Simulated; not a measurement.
## Ge: one change and its effect

System: Ge (P6₃/mmc, 2 atoms in the cell).
Method of the first run: DFT, r2SCAN0, plane waves (500 eV) with PAW, scalar-relativistic, no spin polarisation.

The geometry comes from this level: r2SCAN. Text and figures count atoms from 1; the logs count them from 0 in places.

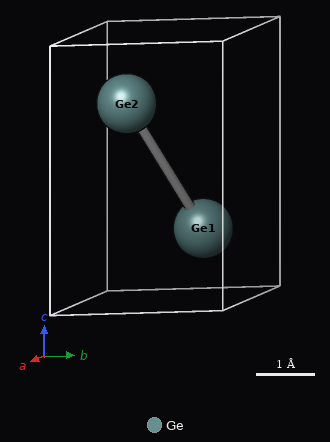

**Figure 1.** The structure (ball-and-stick view of the cell of the calculation, seen slightly off an axis; atoms are numbered from 1 in the order of the input).

## Input file, the first run
```yaml
crystal:
  lattice:
    - [3.035100635, 0.0, 0.0]
    - [-1.5175503175, 2.6284742529, 0.0]
    - [0.0, 0.0, 4.7007543998]
  atoms:
    - { symbol: Ge, position: [0.3333333333, 0.6666666667, 0.25] }
    - { symbol: Ge, position: [0.6666666667, 0.3333333333, 0.75] }
hamiltonian:
  xc: r2scan0
  pseudopotentials:
    kind: paw
    paw:
      Ge: "pseudopotentials/Ge.paw"
basis:
  ecutwfc: 500
  fft_grid_basis: typed
kpoints:
  mp_grid: { grid: [6, 6, 4], shift: [0, 0, 0] }
magnetization:
  spin_polarized: false
scf:
  occupations: { method: fermi_dirac, width: 0.1 }
```

Launched with:
```bash
dft run input.yaml --threads 4 --pin off --max-ram 8192MiB --backend cpu --events-out ev --progress --plain --runs-dir out
```

Hardware: 4 threads of Intel Xeon (Granite Rapids), 176 GiB of memory available, shared host.

## Output, shortened to warnings, some set-up lines, iterations and results (the first run)
```
Basis set: ecut = 500 eV, 953 PW (Γ), exchange–correlation on 96×96×144 points (64 copies of the dense FFT grid, shifted against one another)
Symmetry: 24 space group operations
k-points: 21 of 144
Initial density: superposition of atomic densities (neutral atoms: chi_scale 0, normalization atom), corrected by the library's trained network
[...]
SCF iter   1: F=—  HF=-8604.596331 eV  |F-HF|=—  |Δ(HF+E_count)|=         —  Δρ=7.98e-3  dr2=8.01e-3  dr2_τ=6.32e-4  ethr=1.77e-3  ⟨swp⟩=5.2  Hψ=1370  notcnv=0
SCF iter   2: F=—  HF=-8604.613322 eV  |F-HF|=—  |Δ(HF+E_count)|=   1.70e-2  Δρ=3.21e-3  dr2=2.06e-3  dr2_τ=2.09e-5  ethr=2.86e-5  ⟨swp⟩=3.3  Hψ=1069  notcnv=0
SCF iter   3: F=—  HF=-8604.615113 eV  |F-HF|=—  |Δ(HF+E_count)|=   1.79e-3  Δρ=1.69e-3  dr2=5.40e-4  dr2_τ=6.89e-6  ethr=7.34e-6  ⟨swp⟩=3.0  Hψ=755  notcnv=0
SCF iter   4: F=—  HF=-8604.615844 eV  |F-HF|=—  |Δ(HF+E_count)|=   7.30e-4  Δρ=9.66e-5  dr2=2.30e-6  dr2_τ=2.76e-8  ethr=8.43e-9  ⟨swp⟩=4.0  Hψ=1958  notcnv=0
SCF iter   5: F=—  HF=-8604.615847 eV  |F-HF|=—  |Δ(HF+E_count)|=   3.30e-6  Δρ=1.62e-5  dr2=7.31e-8  dr2_τ=1.57e-9  ethr=8.23e-9  ⟨swp⟩=3.1  Hψ=986  notcnv=0
[... 13 lines ...]
SCF iter   2: F=—  HF=-8602.511179 eV  |F-HF|=—  |Δ(HF+E_count)|=   7.89e-7  Δρ=1.69e-5  dr2=4.87e-6  dr2_τ=2.32e-9  ethr=9.95e-10  ⟨swp⟩=4.0  Hψ=1243  notcnv=0
SCF iter   3: F=—  HF=-8602.511281 eV  |F-HF|=—  |Δ(HF+E_count)|=   1.02e-4  Δρ=2.12e-5  dr2=2.32e-7  dr2_τ=7.04e-10  ethr=1.37e-10  ⟨swp⟩=4.0  Hψ=1324  notcnv=0
SCF iter   4: F=—  HF=-8602.511281 eV  |F-HF|=—  |Δ(HF+E_count)|=   1.55e-8  Δρ=8.55e-6  dr2=7.16e-8  dr2_τ=5.54e-10  ethr=1.37e-10  ⟨swp⟩=3.0  Hψ=978  notcnv=0
SCF iter   5: F=-8602.511281 eV  HF=-8602.511281 eV  |F-HF|=3.55e-10  |Δ(HF+E_count)|=   3.89e-8  Δρ=1.01e-6  dr2=4.90e-8  dr2_τ=2.92e-12  ethr=1.00e-12  ⟨swp⟩=2.0  Hψ=1679  …
SCF 3 converged in 5 iterations: F = -8602.511281 eV  dr2 = 4.90e-8
hybrid outer 2: dexx = +1.024e-6 eV, tail = 1.08e-7 eV, Δε = 3.58e-3 eV (about 2.54e-4 eV left of the loop's levels)
hybrid SCF converged: 2 outer / 13 inner (+7 warm-up), last move |dexx| = 1.02e-6 eV, tail = 1.08e-7 eV
Stability not checked: this state was not tested for a lower state beside it, because the functional holds exact exchange (a hybrid, or Hartree-Fock), whose exchange loop this test does not read (fock_operator; see scf.lower_state_search)
Free energy (F): -8602.511281 eV
Frozen-core exchange: fock
Harris-Foulkes:  -8602.511281 eV  (|F-HF|=3.55e-10)
Internal energy: -8602.496556 eV  (E = F + TS)
E sigma→0 (E₀):  -8602.503919 eV
Entropy (-TS):   -0.014725 eV (-7.363 meV/atom)
Fermi energy:    11.339676 eV
--- Per-component energies (eV) ---
  E_band       = -324.187905
  E_kinetic    = 217.707300
  E_local      = -4250.756940  (includes V_loc(G=0)·N_el)
  E_nonlocal   = 834.029742
  E_hartree    = 1862.581224
  E_xc         = -107.201856
  E_vxc        = -104.482649  (∫ρ·V_xc dr)
  E_exx        = -119.876340  (= α·E_x^exact, valence–valence)
  E_paw        = -3969.669985  (= ΣΔE_a)
  E_vpaw       = -511.716479  (= ΣTr[D̂ρ^β])
  E_aug_tail   = 0.000028  (compensation charges beyond the density's cutoff)
  E_vtau       = 5.622182  (kinetic-family band-sum trace: ∫τ·v_τ [+ j·A + Jᵃ·Aᵃ] dr)
  E_ewald      = -3067.054882
  E_core_change = -2.254847  (= ΣΔE_core)
  E_smearing   = -0.014725  (= −TS)
  E_closure    = -0.000000  (closes the sum)
  Σ components = -8602.511281   (vs F -8602.511281, Δ=1.82e-12)
```

The second run used a changed input.

## The two runs side by side

```csv
quantity,the first run,the second run
outcome,converged,converged
free energy per atom (eV),−4301.2556,−4302.3073
"energy per atom, smearing taken to zero (eV)",−4301.2520,−4302.2982
SCF iterations,20,6
irreducible k-points,21,21
plane waves at Γ,953,953
```

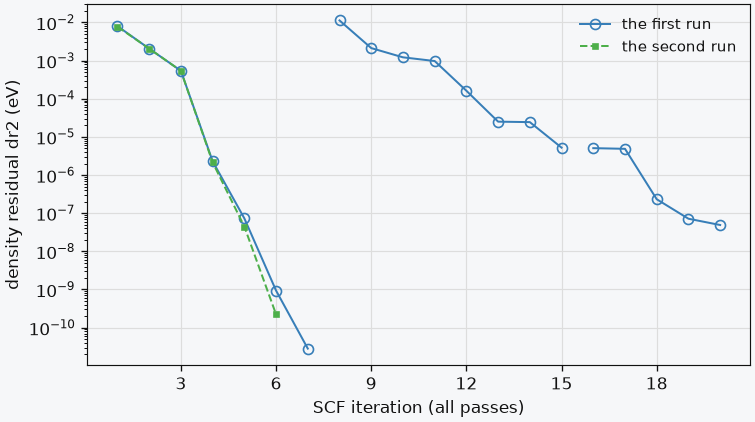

**Figure 2.** Convergence of the two runs: density residual dr2 against the SCF iteration. A break in a curve parts two SCF passes. The first run takes 20 iterations in all, and the second run takes 6.

What was changed in the input?

The change (lines with − go, lines with + come):
```diff
-  xc: r2scan0
+  xc: r2scan
```

The total energies belong to different methods, so their difference says nothing on which is more stable or more accurate. The functional changes from r2scan0 to r2SCAN. The SCF takes 6 iterations against 20.

## Output, shortened to warnings, some set-up lines, iterations and results (the second run)
```
Basis set: ecut = 500 eV, 953 PW (Γ), exchange–correlation on 96×96×144 points (64 copies of the dense FFT grid, shifted against one another)
Symmetry: 24 space group operations
k-points: 21 of 144
Initial density: superposition of atomic densities (neutral atoms: chi_scale 0, normalization atom), corrected by the library's trained network
[...]
SCF iter   1: F=—  HF=-8604.595774 eV  |F-HF|=—  |Δ(HF+E_count)|=         —  Δρ=7.86e-3  dr2=7.76e-3  dr2_τ=6.27e-4  ethr=1.77e-3  ⟨swp⟩=4.9  Hψ=1542  notcnv=0
SCF iter   2: F=—  HF=-8604.612089 eV  |F-HF|=—  |Δ(HF+E_count)|=   1.63e-2  Δρ=3.21e-3  dr2=2.06e-3  dr2_τ=2.20e-5  ethr=2.77e-5  ⟨swp⟩=2.0  Hψ=919  notcnv=0  defer=2
SCF iter   3: F=—  HF=-8604.613871 eV  |F-HF|=—  |Δ(HF+E_count)|=   1.78e-3  Δρ=1.67e-3  dr2=5.40e-4  dr2_τ=6.43e-6  ethr=7.36e-6  ⟨swp⟩=2.0  Hψ=444  notcnv=0  defer=2
SCF iter   4: F=—  HF=-8604.614612 eV  |F-HF|=—  |Δ(HF+E_count)|=   7.42e-4  Δρ=8.45e-5  dr2=2.15e-6  dr2_τ=1.40e-8  ethr=1.93e-6  ⟨swp⟩=2.0  Hψ=461  notcnv=0  defer=2
SCF iter   5: F=—  HF=-8604.614617 eV  |F-HF|=—  |Δ(HF+E_count)|=   4.85e-6  Δρ=1.21e-5  dr2=4.45e-8  dr2_τ=3.83e-10  ethr=7.66e-9  ⟨swp⟩=2.0  Hψ=468  notcnv=0  defer=2
SCF iter   6: F=-8604.614617 eV  HF=-8604.614617 eV  |F-HF|=2.49e-10  |Δ(HF+E_count)|=   1.34e-7  Δρ=8.12e-7  dr2=2.22e-10  dr2_τ=1.93e-12  ethr=1.59e-10  ⟨swp⟩=1.0  Hψ=932  …
SCF 1 converged in 6 iterations: F = -8604.614617 eV  dr2 = 2.22e-10
SCF converged after 6 iterations
Free energy (F): -8604.614617 eV
Harris-Foulkes:  -8604.614617 eV  (|F-HF|=2.49e-10)
Internal energy: -8604.578357 eV  (E = F + TS)
E sigma→0 (E₀):  -8604.596487 eV
Entropy (-TS):   -0.036261 eV (-18.130 meV/atom)
Fermi energy:    11.291667 eV
--- Per-component energies (eV) ---
  E_band       = -242.645993
  E_kinetic    = 219.560702
  E_local      = -4248.531381  (includes V_loc(G=0)·N_el)
  E_nonlocal   = 832.879974
  E_hartree    = 1859.172296
  E_xc         = -137.771798
  E_vxc        = -136.000316  (∫ρ·V_xc dr)
  E_paw        = -4060.661764  (= ΣΔE_a)
  E_vpaw       = -637.015255  (= ΣTr[D̂ρ^β])
  E_aug_tail   = 0.000028  (compensation charges beyond the density's cutoff)
  E_vtau       = 8.115757  (kinetic-family band-sum trace: ∫τ·v_τ [+ j·A + Jᵃ·Aᵃ] dr)
  E_ewald      = -3067.054882
  E_core_change = -2.171532  (= ΣΔE_core)
  E_smearing   = -0.036261  (= −TS)
  E_closure    = 0.000000  (closes the sum)
  Σ components = -8604.614617   (vs F -8604.614617, Δ=0.00e0)
```

Of two timed runs behind this (inputs of 2 atoms), the shorter needed 0.42 s of wall time and the longer 4.7 s, on 4 threads of Intel Xeon 6975P-C (Granite Rapids). The machines were shared, and the program was a development build.
